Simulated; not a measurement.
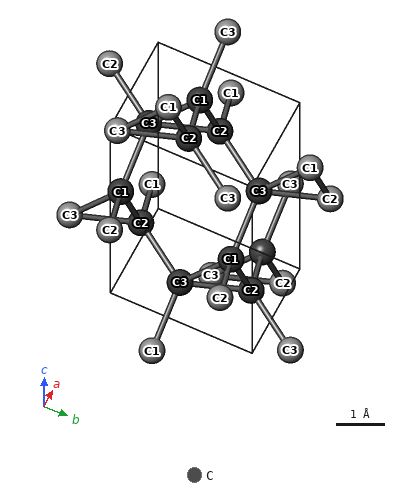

**Figure 1.** The structure as given in the input (ball-and-stick view of the cell 3 times as large as that of the calculation, set on its symmetry axes, seen at an oblique angle; neighbours outside the cell are drawn fainter; atoms are numbered from 1 in the order of the input). Near neighbours in the crystal (not all of them lie inside the picture): C has 4 C at 1.54 to 1.55 Å.

**Geometry relaxation of C**

C (R32, 3 atoms in the cell), computed with DFT PBE, scalar-relativistic, plane waves, PAW, no spin polarisation.

The structure was made by a generator, so it may or may not be a known phase. Figures and captions count atoms from 1; the log counts them from 0 in places.

Output
```
Engine: dft, aarch64-unknown-linux-gnu
Pseudopotentials: kind: paw
Pseudopotential: C, paw, valence charge 4, recommended cutoff 420 eV (normal), C.paw
Functional definition: PBE
  parameter kappa = 0.804
  parameter beta = 0.06672455060314922
  exchange = pbe_x(kappa = kappa, mu = beta*pi^2/3)
  correlation = pbe_c(beta = beta)
Crystal: 3 atoms, lattice volume = 19.158 Å³
Basis set: ecut = 420 eV, 383 PW (Γ), exchange–correlation on 40×40×40 points (8 copies of the dense FFT grid, shifted against one another)
Bands: 10, of which v1, the nominal top of the filled ones, is band 6 counted from 1 (5 counted from 0)
Symmetry: 6 space group operations
Space group: R32 (ITA 155), of the structure as read, at distance tolerance 2.7e-5 Å
k-points: 580 of 5832 (time reversal used)
Non-local potential: C, projectors of the file, l = 0: 2, l = 1: 2, l = 2: 1
PAW form: soft (Blöchl's): semilocal exchange-correlation on the pseudo side does not see the compensation charge
PAW one-centre angular grid: C, 110 points (default); XC on 64 Gauss nodes
Initial density: superposition of atomic densities (neutral atoms: chi_scale 0, normalization atom), corrected by the library's trained network
Initial wavefunctions: pseudopotential atomic-orbital guess
Functional: x = pbe(κ = 0.804, μ = 0.2195149727645171), c = pbe(β = 0.06672455060314922)
SCF iter   1: F=—  HF=-749.542917 eV  |F-HF|=—  |Δ(HF+E_count)|=         —  Δρ=1.10e-2  dr2=1.10e-2  ethr=1.77e-3  ⟨swp⟩=4.4  Hψ=32525  notcnv=0
preconditioner: auto → none  [metal: Δε(μ)=0.017 eV  Ē_g=16.734 eV  σ=0.100 eV  W_gap=0.10  n_scr=6 (ndim 8)  ℏωp=29.4 eV  f_vac=0.000  D(μ)=0.13/eV (n_scr^D=0)  sad-step TF]
SCF iter   2: F=—  HF=-749.542425 eV  |F-HF|=—  |Δ(HF+E_count)|=   4.92e-4  Δρ=6.19e-3  dr2=3.74e-3  ethr=9.19e-5  ⟨swp⟩=1.0  Hψ=10440  notcnv=0
SCF iter   3: F=—  HF=-749.542086 eV  |F-HF|=—  |Δ(HF+E_count)|=   3.39e-4  Δρ=4.61e-4  dr2=2.40e-5  ethr=3.11e-5  ⟨swp⟩=2.4  Hψ=9419  notcnv=0
SCF iter   4: F=—  HF=-749.542090 eV  |F-HF|=—  |Δ(HF+E_count)|=   4.63e-6  Δρ=9.89e-5  dr2=1.74e-6  ethr=2.00e-7  ⟨swp⟩=2.0  Hψ=9255  notcnv=0
SCF iter   5: F=—  HF=-749.542090 eV  |F-HF|=—  |Δ(HF+E_count)|=   2.68e-7  Δρ=2.54e-5  dr2=1.11e-7  ethr=1.45e-8  ⟨swp⟩=2.7  Hψ=9379  notcnv=0
SCF iter   6: F=-749.542090 eV  HF=-749.542090 eV  |F-HF|=1.97e-9  |Δ(HF+E_count)|=   3.53e-8  Δρ=4.56e-6  dr2=3.17e-9  ethr=8.33e-10  ⟨swp⟩=8.9  Hψ=37395  notcnv=0
SCF 1 converged in 6 iterations: F = -749.542090 eV  dr2 = 3.17e-9
  greatest PAW one-centre occupation: 0.637 electrons in one spin orbital (limit 2), on the C atom at site 0 (counted from 0), in its partial waves of l = 0
relax step   1: F+E_penalty+E_count = -749.54209019 eV  Δ(F+E_penalty+E_count) = +0.000e0 eV  max|allowed force component| = 5.723e-3 eV/Å  Δτ_max = 0.0000 Å  P = -0.108 GPa  Ω = 19.158 Å³  (6 SCF iters, dr2 threshold 1.00e-7 eV, accepted)
Crystal: 3 atoms, lattice volume = 19.162 Å³
Initial density: handed on by an earlier stage of this run
Initial wavefunctions: those handed on with the density
iter 1 solved again at ethr=4.16e-8 eV; its pass at ethr=3.10e-3 eV (dr2=5.00e-6 eV) is discarded
SCF iter   1: F=—  HF=-749.542122 eV  |F-HF|=—  |Δ(HF+E_count)|=         —  Δρ=2.53e-4  dr2=5.54e-6  ethr=4.16e-8  ⟨swp⟩=2.1  Hψ=45466  notcnv=0
preconditioner: auto → none  [metal: Δε(μ)=0.025 eV  Ē_g=16.724 eV  σ=0.100 eV  W_gap=0.14  n_scr=6 (ndim 8)  ℏωp=29.4 eV  f_vac=0.000  D(μ)=0.13/eV (n_scr^D=0)]
SCF iter   2: F=—  HF=-749.542122 eV  |F-HF|=—  |Δ(HF+E_count)|=   6.31e-8  Δρ=1.12e-4  dr2=8.12e-7  ethr=4.16e-8  ⟨swp⟩=2.1  Hψ=9171  notcnv=0
SCF iter   3: F=-749.542122 eV  HF=-749.542122 eV  |F-HF|=7.68e-9  |Δ(HF+E_count)|=   2.59e-8  Δρ=1.64e-5  dr2=1.25e-8  ethr=2.50e-9  ⟨swp⟩=9.5  Hψ=41463  notcnv=0
SCF 2 converged in 3 iterations: F = -749.542122 eV  dr2 = 1.25e-8
  greatest PAW one-centre occupation: 0.637 electrons in one spin orbital (limit 2), on the C atom at site 2 (counted from 0), in its partial waves of l = 0
relax step   2: F+E_penalty+E_count = -749.54212222 eV  Δ(F+E_penalty+E_count) = -3.204e-5 eV  max|allowed force component| = 8.909e-3 eV/Å  Δτ_max = 0.0005 Å  P = -0.056 GPa  Ω = 19.162 Å³  energy of the carried Pulay correction = -2.024e-5 eV  (3 SCF iters, dr2 threshold 3.00e-7 eV, accepted)
Crystal: 3 atoms, lattice volume = 19.159 Å³
iter 1 solved again at ethr=1.56e-9 eV; its pass at ethr=3.10e-3 eV (dr2=1.88e-7 eV) is discarded
SCF iter   1: F=—  HF=-749.542141 eV  |F-HF|=—  |Δ(HF+E_count)|=         —  Δρ=3.62e-5  dr2=1.75e-7  ethr=1.56e-9  ⟨swp⟩=2.1  Hψ=44702  notcnv=0
preconditioner: auto → none  [metal: Δε(μ)=0.024 eV  Ē_g=16.725 eV  σ=0.100 eV  W_gap=0.13  n_scr=6 (ndim 8)  ℏωp=29.4 eV  f_vac=0.000  D(μ)=0.13/eV (n_scr^D=0)]
SCF iter   2: F=—  HF=-749.542142 eV  |F-HF|=—  |Δ(HF+E_count)|=   8.69e-7  Δρ=1.34e-5  dr2=2.24e-8  ethr=1.46e-9  ⟨swp⟩=2.0  Hψ=8728  notcnv=0
SCF iter   3: F=-749.542142 eV  HF=-749.542142 eV  |F-HF|=1.04e-10  |Δ(HF+E_count)|=   4.40e-9  Δρ=1.60e-6  dr2=1.70e-10  ethr=7.80e-11  ⟨swp⟩=7.6  Hψ=28240  notcnv=0
SCF 3 converged in 3 iterations: F = -749.542142 eV  dr2 = 1.70e-10
relax step   3: F+E_penalty+E_count = -749.54214159 eV  Δ(F+E_penalty+E_count) = -1.937e-5 eV  max|allowed force component| = 4.380e-3 eV/Å  Δτ_max = 0.0001 Å  P = -0.019 GPa  Ω = 19.159 Å³  energy of the carried Pulay correction = -3.477e-6 eV  (3 SCF iters, dr2 threshold 9.36e-9 eV, accepted)
Crystal: 3 atoms, lattice volume = 19.157 Å³
iter 1 solved again at ethr=1.21e-9 eV; its pass at ethr=3.10e-3 eV (dr2=1.46e-7 eV) is discarded
SCF iter   1: F=—  HF=-749.542150 eV  |F-HF|=—  |Δ(HF+E_count)|=         —  Δρ=3.53e-5  dr2=1.52e-7  ethr=1.21e-9  ⟨swp⟩=2.3  Hψ=44810  notcnv=0
preconditioner: auto → none  [metal: Δε(μ)=0.024 eV  Ē_g=16.726 eV  σ=0.100 eV  W_gap=0.14  n_scr=6 (ndim 8)  ℏωp=29.4 eV  f_vac=0.000  D(μ)=0.13/eV (n_scr^D=0)]
SCF iter   2: F=—  HF=-749.542151 eV  |F-HF|=—  |Δ(HF+E_count)|=   8.72e-7  Δρ=1.33e-5  dr2=1.90e-8  ethr=1.21e-9  ⟨swp⟩=2.0  Hψ=8726  notcnv=0
SCF iter   3: F=-749.542151 eV  HF=-749.542151 eV  |F-HF|=9.11e-11  |Δ(HF+E_count)|=   4.06e-9  Δρ=1.77e-6  dr2=1.86e-10  ethr=6.44e-11  ⟨swp⟩=7.5  Hψ=28118  notcnv=0
SCF 4 converged in 3 iterations: F = -749.542151 eV  dr2 = 1.86e-10
relax step   4: F+E_penalty+E_count = -749.54215104 eV  Δ(F+E_penalty+E_count) = -9.445e-6 eV  max|allowed force component| = 3.745e-4 eV/Å  Δτ_max = 0.0001 Å  P = +0.003 GPa  Ω = 19.157 Å³  energy of the carried Pulay correction = +5.399e-6 eV  (3 SCF iters, dr2 threshold 7.73e-9 eV, accepted)
Initial wavefunctions: pseudopotential atomic-orbital guess (no wavefunctions were taken with the density)
iter 1 solved again at ethr=7.85e-8 eV; its pass at ethr=3.10e-3 eV (dr2=9.42e-6 eV) is discarded
SCF iter   1: F=—  HF=-749.542143 eV  |F-HF|=—  |Δ(HF+E_count)|=         —  Δρ=7.45e-6  dr2=1.39e-9  ethr=7.85e-8  ⟨swp⟩=3.3  Hψ=50071  notcnv=0
eigensolver tolerance schedule: the retry pair's looser diagonalisation over-reported the residual by 6788.64 of it (diagonalisation noise at 0.21 of the residual, at the tolerance the schedule requests for it); recorded, not acted on — ethr = c·dr2/N_el stays at c = 1.0e-1
SCF iter   2: F=—  HF=-749.542144 eV  |F-HF|=—  |Δ(HF+E_count)|=   5.33e-7  Δρ=3.76e-6  dr2=3.47e-10  ethr=1.16e-11  ⟨swp⟩=2.9  Hψ=10639  notcnv=0
SCF iter   3: F=-749.542144 eV  HF=-749.542144 eV  |F-HF|=9.09e-13  |Δ(HF+E_count)|=   1.21e-9  Δρ=4.96e-7  dr2=2.10e-11  ethr=1.00e-12  ⟨swp⟩=4.4  Hψ=27286  notcnv=0
SCF 5 converged in 3 iterations: F = -749.542144 eV  dr2 = 2.10e-11
relax step   5: F+E_penalty+E_count = -749.54214392 eV  Δ(F+E_penalty+E_count) = +7.122e-6 eV  max|allowed force component| = 4.751e-4 eV/Å  Δτ_max = 0.0000 Å  P = +0.003 GPa  Ω = 19.157 Å³  stress off target by 1.01e-2 GPa  SCF on the basis re-selected at this cell (its energy is not comparable with the rows above)  (3 SCF iters)
```

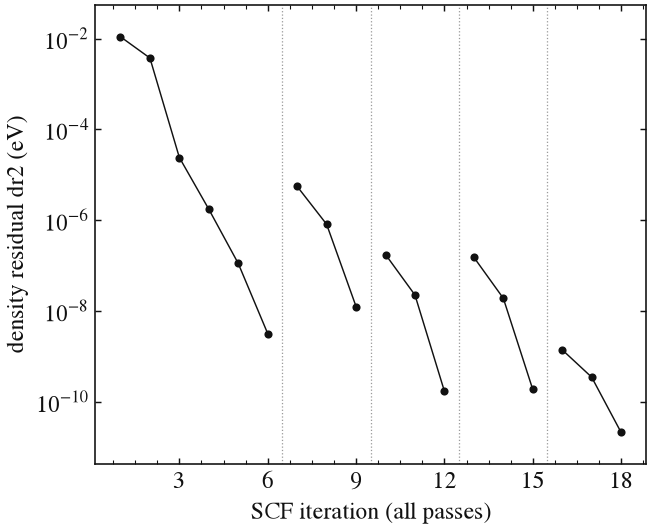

**Figure 2.** Convergence of the self-consistent field: density residual dr2 against the SCF iteration. The dotted lines part the SCF passes of the relaxation: geometry steps, rejected trials and re-solves on a re-selected basis. The 5 passes take 3 to 6 iterations each, 18 in all.

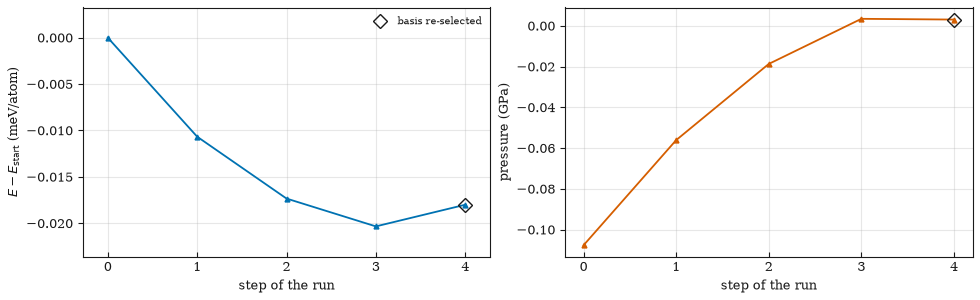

**Figure 3.** Progress of the relaxation, step by step (the first geometry is step 0 here and step 1 in the log). The atoms keep their places relative to the cell (all moves are under 0.005 Å). The space group stays R32 (No. 155). The energy falls by next to nothing (0.0 meV per atom) in 3 geometry steps. The largest force component goes from 0.0057 to 0.00047 eV/Å. The pressure goes from −0.11 to 0.00 GPa. A last SCF at the same geometry on a re-selected plane-wave basis shifts the energy by +0.0 meV per atom. (Atoms are counted from 1 in the order of the input.)

```
basis re-selected at this cell: Δ(F+E_penalty+E_count) = +7.122e-6 eV, ΔP = -0.000 GPa vs the last step (what re-selecting the basis moved, of the pressure what is left beyond the Pulay correction that the steps carried, after the strain that the cell walked since its last selection, with what the two solves' SCF thresholds leave and, on support functions, any second-order correction that the steps lacked; it is no measure of the basis error at this ecutwfc). This SCF's stress stands 1.01e-2 GPa from its target on what of the cell is left free (relax.cell.stress_tol is 5.00e-2 GPa) and its largest allowed force component is 4.75e-4 eV/Å (relax.f_tol is 1.00e-2 eV/Å): within both
SCF converged after 3 iterations
Free energy (F): -749.542144 eV
Harris-Foulkes:  -749.542144 eV  (|F-HF|=9.09e-13)
Internal energy: -749.541505 eV  (E = F + TS)
E sigma→0 (E₀):  -749.541825 eV
Entropy (-TS):   -0.000639 eV (-0.213 meV/atom)
Fermi energy:    12.289233 eV
--- Per-component energies (eV) ---
  E_band       = 31.265717
  E_kinetic    = 273.918410
  E_local      = -243.211809  (includes V_loc(G=0)·N_el)
  E_nonlocal   = 79.786496
  E_hartree    = 59.831556
  E_xc         = -144.481775
  E_vxc        = -179.205081  (∫ρ·V_xc dr)
  E_paw        = -297.425743  (= ΣΔE_a)
  E_vpaw       = -19.685479  (= ΣTr[D̂ρ^β])
  E_aug_tail   = 0.000028  (compensation charges beyond the density's cutoff)
  E_ewald      = -477.958669
  E_smearing   = -0.000639  (= −TS)
  E_closure    = -0.000000  (closes the sum)
  Σ components = -749.542144   (vs F -749.542144, Δ=0.00e0)
--- Forces (eV/Å), atoms counted from 1 ---
  atom   1  C      0.00047511     0.00000000    -0.00000000
  atom   2  C     -0.00023756     0.00041146    -0.00000000
  atom   3  C     -0.00023756    -0.00041146    -0.00000000
  max |Σ_I F_I| component: 6.66e-16 eV/Å
--- Stress (GPa, compression-positive) ---
        0.009669      -0.000000      -0.000000
       -0.000000       0.009669      -0.000000
       -0.000000      -0.000000      -0.010085
  P = ⅓ Tr σ = 0.0031 GPa (0.031 kbar)
--- Band table (eV; the first three rows and the last of 580) ---
  k-point 0: bands = ["-9.7160", "4.2716", "4.7277", "4.7277", "8.2999", "8.2999", "11.2647", "20.0180", "20.0180", "23.0207"]
  k-point 1: bands = ["-9.6698", "3.9134", "4.3714", "5.1410", "7.9641", "8.7960", "11.4605", "19.8789", "19.9961", "22.7481"]
  k-point 2: bands = ["-9.5321", "2.9684", "4.3048", "5.3649", "7.8966", "9.2497", "11.9970", "19.6160", "19.9092", "22.4641"]
  k-point 579: bands = ["-3.3613", "-0.4154", "-0.4154", "3.0151", "5.1958", "5.1958", "13.8622", "15.8951", "26.7666", "26.7666"]
--- Relaxed structure (4 steps of the walk, 4 accepted, 1 SCFs on fresh bases) ---
  F+E_penalty+E_count = -749.54214392 eV   max|allowed force component| = 4.751e-4 eV/Å   (the final SCF, on the basis selected at the relaxed cell)
  cell:  # Å, volume = 19.1574 Å³
    - [2.0672170058121297, 1.1935082947790054, 1.2941201808386769]
    - [-2.0672170058121297, 1.1935082947790054, 1.2941201808386769]
    - [-1.9012376871146644e-34, -2.3870165895580104, 1.2941201808386766]
  atoms:
    - { symbol: C, position: [0.7150467402918851, 0.2849532597081149, 0.49999999999999994] }
    - { symbol: C, position: [0.49999999999999994, 0.715046740291885, 0.28495325970811486] }
    - { symbol: C, position: [0.28495325970811486, 0.5, 0.715046740291885] }
```

Trajectory as extended XYZ (Å, eV, eV/Å), 5 frames, from step=1 to step=5
```
3
Lattice="2.0663 1.1930 1.2954 -2.0663 1.1930 1.2954 0.0000 -2.3859 1.2954" Properties=species:S:1:pos:R:3:forces:R:3 step=1 energy=-749.54209 pressure_GPa=-0.11
C     0.8890    0.0000    1.9431   -0.0057   0.0000   0.0000
C    -0.4445    0.7699    1.9431    0.0029  -0.0050   0.0000
C    -0.4445   -0.7699    1.9431    0.0029   0.0050   0.0000
3
Lattice="2.0675 1.1937 1.2941 -2.0675 1.1937 1.2941 0.0000 -2.3873 1.2941" Properties=species:S:1:pos:R:3:forces:R:3 step=2 energy=-749.54212 pressure_GPa=-0.06
C     0.8890    0.0000    1.9412    0.0089   0.0000   0.0000
C    -0.4445    0.7699    1.9412   -0.0045   0.0077   0.0000
C    -0.4445   -0.7699    1.9412   -0.0045  -0.0077   0.0000
3
Lattice="2.0673 1.1935 1.2942 -2.0673 1.1935 1.2942 0.0000 -2.3871 1.2942" Properties=species:S:1:pos:R:3:forces:R:3 step=3 energy=-749.54214 pressure_GPa=-0.02
C     0.8891    0.0000    1.9413    0.0044   0.0000   0.0000
C    -0.4445    0.7699    1.9413   -0.0022   0.0038   0.0000
C    -0.4445   -0.7699    1.9413   -0.0022  -0.0038   0.0000
3
Lattice="2.0672 1.1935 1.2941 -2.0672 1.1935 1.2941 0.0000 -2.3870 1.2941" Properties=species:S:1:pos:R:3:forces:R:3 step=4 energy=-749.54215 pressure_GPa=0.00
C     0.8891    0.0000    1.9412    0.0004   0.0000   0.0000
C    -0.4445    0.7700    1.9412   -0.0002   0.0003   0.0000
C    -0.4445   -0.7700    1.9412   -0.0002  -0.0003   0.0000
3
Lattice="2.0672 1.1935 1.2941 -2.0672 1.1935 1.2941 0.0000 -2.3870 1.2941" Properties=species:S:1:pos:R:3:forces:R:3 step=5 energy=-749.54214 pressure_GPa=0.00
C     0.8891    0.0000    1.9412    0.0005   0.0000   0.0000
C    -0.4445    0.7700    1.9412   -0.0002   0.0004   0.0000
C    -0.4445   -0.7700    1.9412   -0.0002  -0.0004   0.0000
```

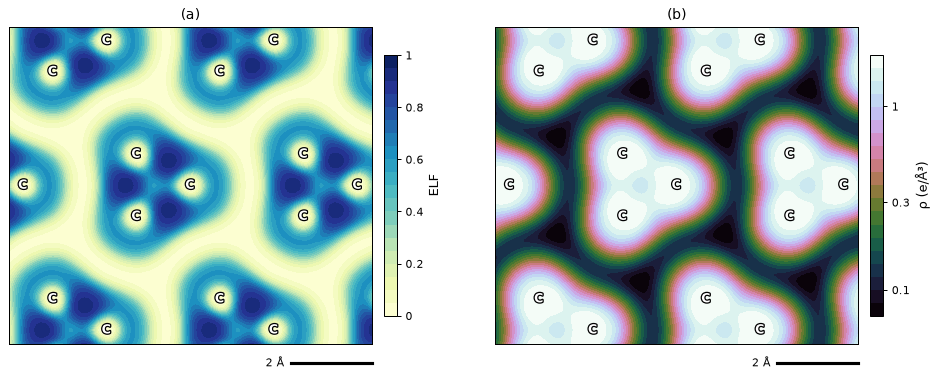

**Figure 4.** (a) electron localisation function; (b) valence pseudo-density on the (001) plane of the conventional cell. The plane passes through C nuclei. C–C (1.54 Å): ρ is about 1.5 e/Å³ halfway; the ELF peaks at about 0.85 between the atoms (a shared electron pair). Away from the nuclei the density in this plane falls to 0.07 e/Å³ at its lowest. In a PAW calculation such maps are meaningful between the atoms, not at the nuclei.

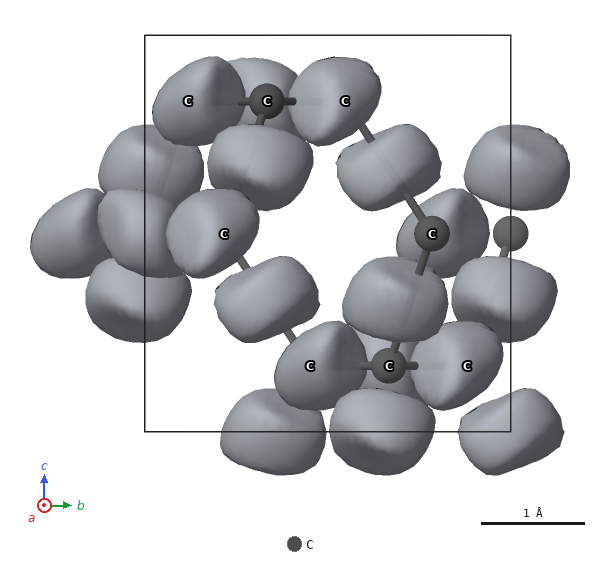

**Figure 5.** Isosurface of the electron localisation function at 0.75 (grey), seen along the a axis. Core shells and regions of very low density are left out. Sticks mark near contacts. The outline is the cell set on symmetry axes. Profiles from the grid: C–C (1.54 Å): the ELF peaks at about 0.85 between the atoms, which marks localised, shared-pair bonding.

The run was set up as follows.

Input
```yaml
crystal:
  lattice:
    - [2.0662664167, 1.1929594719, 1.2953717169]
    - [-2.0662664167, 1.1929594719, 1.2953717169]
    - [0.0, -2.3859189438, 1.2953717169]
  atoms:
    - { symbol: C, position: [0.7151243476, 0.2848756524, 0.5] }
    - { symbol: C, position: [0.5, 0.7151243476, 0.2848756524] }
    - { symbol: C, position: [0.2848756524, 0.5, 0.7151243476] }
basis:
  ecutwfc: 420
kpoints:
  mp_grid: { grid: [18, 18, 18] }
hamiltonian:
  xc: pbe
scf:
  occupations: { method: gaussian, width: 0.1 }
output:
  forces: true
  stress: true
  eigenvalues: true
  write_density: true
  write_potential: true
  elf: true
  volumetric_format: npy
relax:
  adjacent_minimum: "off"
  f_tol: 0.01
  max_steps: 80
  cell: { stress_tol: 0.05 }
```

Command:
```bash
dft run input.yaml --threads 1 --pin off --max-ram 2560MiB --backend cpu --events-out ev --progress --plain --runs-dir out
```

Results in brief

- outcome: converged
- space group (tolerance 0.01 Å): R32 (155)
- electrons treated: 12
- free energy: −749.5421 eV
- Fermi energy: 12.289 eV
- gap on the k-point mesh: none (metallic)
- pressure: 0.00 GPa
- final volume: 19.16 Å³
- largest force (length of the vector) at the end: under 0.001 eV/Å
- final cell: a = 2.715 Å, b = 2.715 Å, c = 2.715 Å, α = 99.16°, β = 99.16°, γ = 99.16°
- hardware: 1 thread of Arm Neoverse V1, 24 GiB of memory available, shared host
- wall time: 70 s
- peak memory: 0.44 GiB
